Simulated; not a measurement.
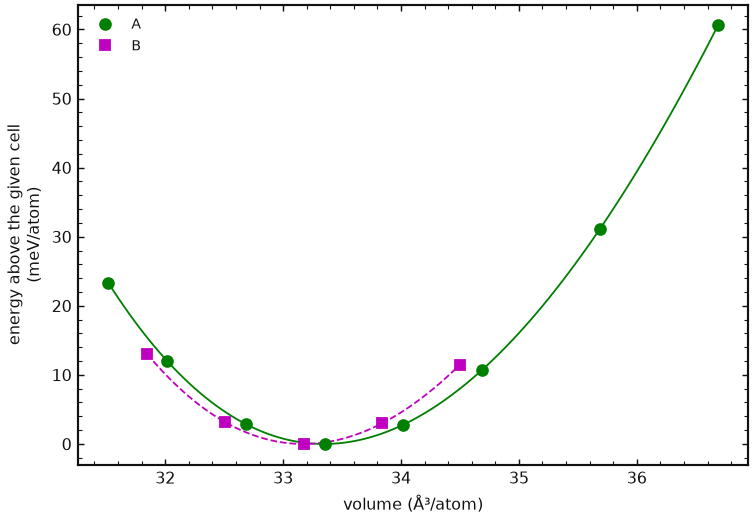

The figure compares two calculations of the energy against volume, each curve from its own zero. The first is for ThP, space group F-43m (No. 216) (cell built by us, not taken from a database).

The cell holds 2 atoms.

Computed with an electronic-structure code: plane-wave density functional theory, PAW datasets, Gaussian smearing 0.05 eV: equation of state, the given cell scaled in volume with shape and atoms relaxed at each volume (as far as symmetry leaves them free); third-order Birch-Murnaghan fit. Level: PBE, no spin polarisation.

- PAW set: soft_2
- wave cutoff: 420 eV
- k mesh: 10×10×10
- symmetry use: detected

In the second, the level changes from PBE to HSE06, each curve being scaled from that level's own relaxed cell. The second calculation uses k mesh 6×6×6.

Q: Which of A and B is the second calculation, and what did the change do?

A: B. The equilibrium volume falls from 33.35 to 33.17 Å³/atom (−0.5 %) and the bulk modulus rises from 67.9 to 73.8 GPa (+8.7 %).

For HSE06, limits of the calculation: filled bands differ between k-points; stress loosely converged; the mesh of this hybrid run is coarse for a metal.

V0 and the bulk modulus come from third-order Birch–Murnaghan fits.

Wall time of the runs with 2 atoms in the input, where recorded: PBE single point (8 runs), 2.4 to 20 s each on 2 threads of Arm Neoverse V1; HSE06 single point (5 runs), 19 s to 2 min each on 4 threads (processor not recorded). This isn't a like-for-like benchmark. Some hosts were shared, and the program was a development build.
